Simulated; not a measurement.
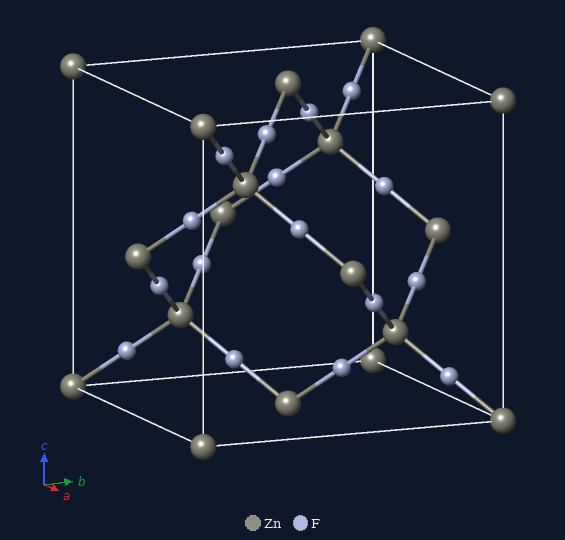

The image is a ball-and-stick drawing of a crystal, viewed slightly off an axis. Thin lines show the conventional unit cell, with boundary atoms drawn in all their periodic places. Cell: a = 8.86 Å, b = 8.86 Å, c = 8.86 Å, α = 90.00°, β = 90.00°, γ = 90.00°.

The cell started as a structure type filled with these elements by a generator (whether the compound takes this form wasn't checked). Earlier steps of the study may have refined or changed the cell and positions. A calculation with the program used it as input.

> Notes on the structure:

This is ZnF₂. It is face-centred cubic, space group Fd-3m (No. 227). Cell content 8 Zn, 16 F; Z = 8. The coordination shell of Zn holds four F in a tetrahedral arrangement at about 1.9 Å. F is linked to two Zn in a linear arrangement at about 1.9 Å. The bonds build a three-dimensional framework.

Theory: DFT PBEsol, scalar-relativistic, plane waves, PAW. Numerical settings: cutoff 420 eV, k-points about 0.20 Å⁻¹ apart, Gaussian smearing of 0.02 eV, no spin polarisation.

> What is the band gap, if any?

An insulator at this level, with a gap of 4.31 eV, direct.

> Give the Bader charge of each element.

Zn +1.47 e; F -0.73 e.

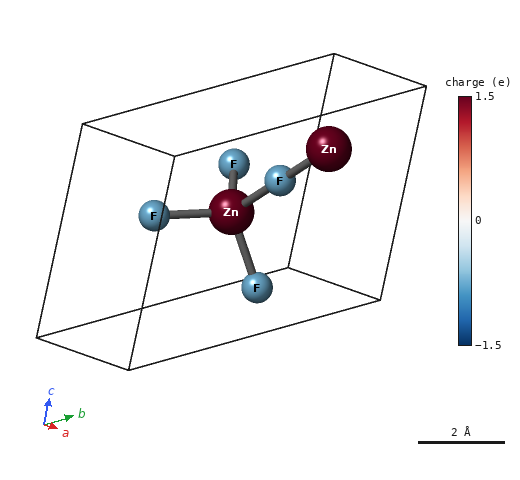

The atoms coloured by those charges. The run's cell of 6 atoms is drawn, so axes and origin can differ from the first picture.

> Is this the optimised geometry for these settings?

No. All forces vanish to within 0.01 eV/Å. The pressure is -1.6 GPa, so the cell would contract.

The PBEsol single point behind this (6 atoms in its input) took 78 s on one thread of Arm Neoverse V1, with a peak memory of 0.58 GiB. The command was `dft run input.yaml --threads 1 --pin off --max-ram 2048MiB --backend cpu --events-out ev --progress --plain --runs-dir out`. The host was shared, and the program was a development build.
